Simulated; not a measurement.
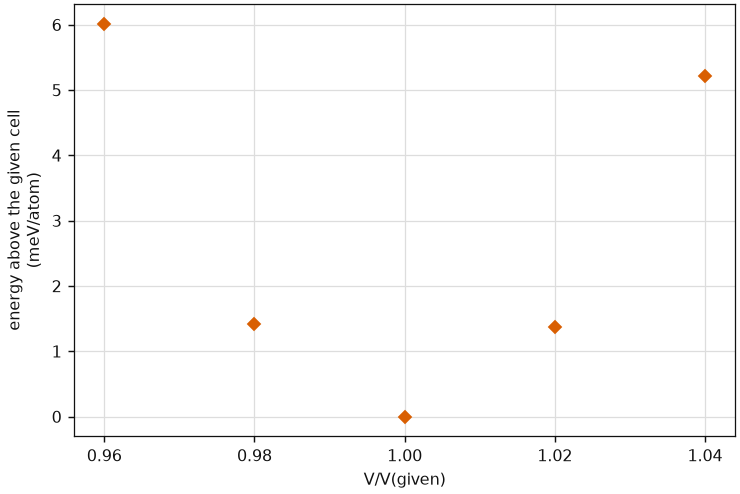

The plot gives the computed energy above the given cell against V/V(given) for CaF₂, space group Fm-3m (No. 225) (cell built by us, not taken from a database).

Starting cell:
```
Ca F
1.0
     0.00000    2.73489    2.73489
     2.73489    0.00000    2.73489
     2.73489    2.73489    0.00000
Ca F
1 2
Direct
  0.00000 0.00000 0.00000
  0.25000 0.25000 0.25000
  0.75000 0.75000 0.75000
```

Computed with an electronic-structure code: plane-wave density functional theory, PAW datasets, Gaussian smearing 0.05 eV: equation of state, the given zero-pressure cell scaled in volume with shape and atoms relaxed (as far as symmetry leaves them free). Level: PBE with D3(BJ), no spin polarisation. The state reached is without moments.

- exact exchange fraction: 0
- fraction rule: fixed
- exchange screening: 0 1/Å
- wave cutoff: 420 eV
- k mesh: 8×8×8

V(given) is 13.64 Å³/atom.

From this curve and the settings, what does the calculation give for the pressure at the same points?

The pressure falls from 3.63 GPa at V/V(given) 0.96 to −2.95 GPa at 1.04, and changes sign near 1.00.

```tsv
V/V(given)	pressure (GPa)
0.96	3.63
0.98	1.71
1.00	-0.02
1.02	-1.56
1.04	-2.95
```

Run times: 5 of the runs behind this (inputs of 3 atoms) took 0.47 to 0.49 s of wall time each (median 0.47 s), on 4 threads of Arm Neoverse V1. Launch command: `dft run input.yaml --threads 4 --pin off --max-ram 8192MiB --backend cpu --events-out ev --progress --plain --runs-dir out`. The hosts were shared with other jobs. The program was a development build.
